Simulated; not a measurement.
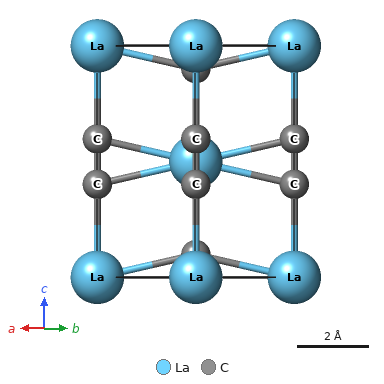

Structure drawing (ball-and-stick), viewed along [110]. The conventional unit cell is outlined; an atom on or near a face, edge or corner is repeated at each equivalent position.

Unit-cell dimensions: a = 3.955 Å, b = 3.955 Å, c = 6.572 Å, α = 90.00°, β = 90.00°, γ = 90.00°.

The composition is LaC2.

What kind of lattice is this?

Answer. Body-centred tetragonal.

What lies around La?

Answer. Ten C at about 2.6 to 2.9 Å.

What is the topology of the bonding, in broad terms?

Answer. The bonds build a three-dimensional framework.

Source of the structure: a structure type known for this compound. It was relaxed at fixed volume with DFT r2SCAN, scalar-relativistic, plane waves, PAW.

Run time: the r2SCAN fixed-volume relaxation behind this (3 atoms in its input) took 59 s (wall time) on 4 threads of AMD EPYC (Zen 3), with a peak memory of 0.66 GiB. The host was shared with other jobs. The program was a development build.
